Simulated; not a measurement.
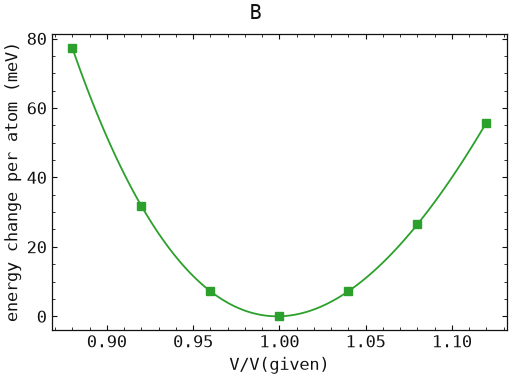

The plot gives the computed energy change per atom against V/V(given) for B, space group Fd-3m (No. 227).

Starting cell:
```
CELL_PARAMETERS angstrom
0.00000 2.03596 2.03596
2.03596 0.00000 2.03596
2.03596 2.03596 0.00000
ATOMIC_POSITIONS crystal
B 0.12500 0.12500 0.12500
B 0.87500 0.87500 0.87500
```

Calculation: plane-wave DFT, scalar-relativistic PAW made under PBE with cores redone for the functional, no dispersion; the given relaxed cell is scaled uniformly, energy at zero smearing counts from the unscaled cell, pressure at the given Fermi-Dirac smearing is positive in compression. Level: revPBE, no spin polarisation.

wave cutoff 420 eV; smearing width 0.1 eV; k mesh 15×15×15.

V(given) is 8.44 Å³/atom.

This calculation gives: equilibrium volume 8.43 Å³/atom and bulk modulus 172 GPa.

Now the level changes from revPBE to LDA, each curve being scaled from that level's own relaxed cell. How do these quantities change?

The equilibrium volume falls from 8.43 to 8.01 Å³/atom (−5.0 %) and the bulk modulus rises from 172 to 191 GPa (+11 %). As usual, the local density approximation binds more tightly than this gradient-corrected functional.

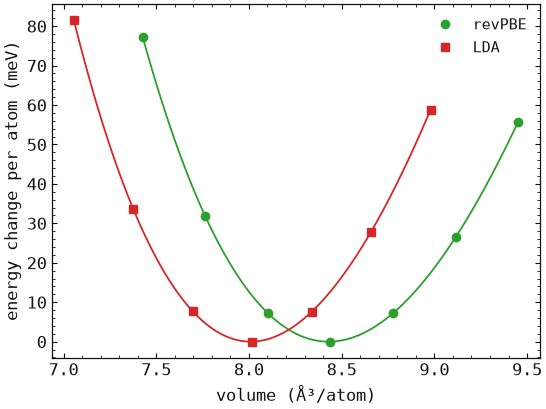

The two results together.

V0 and the bulk modulus come from third-order Birch–Murnaghan fits.

Time and hardware: 14 timed runs behind this (inputs of 2 atoms) took 0.42 to 0.93 s of wall time each (median 0.6 s), on 2 threads of Arm Neoverse V1 (where recorded). Some hosts were shared with other jobs. The program was a development build.
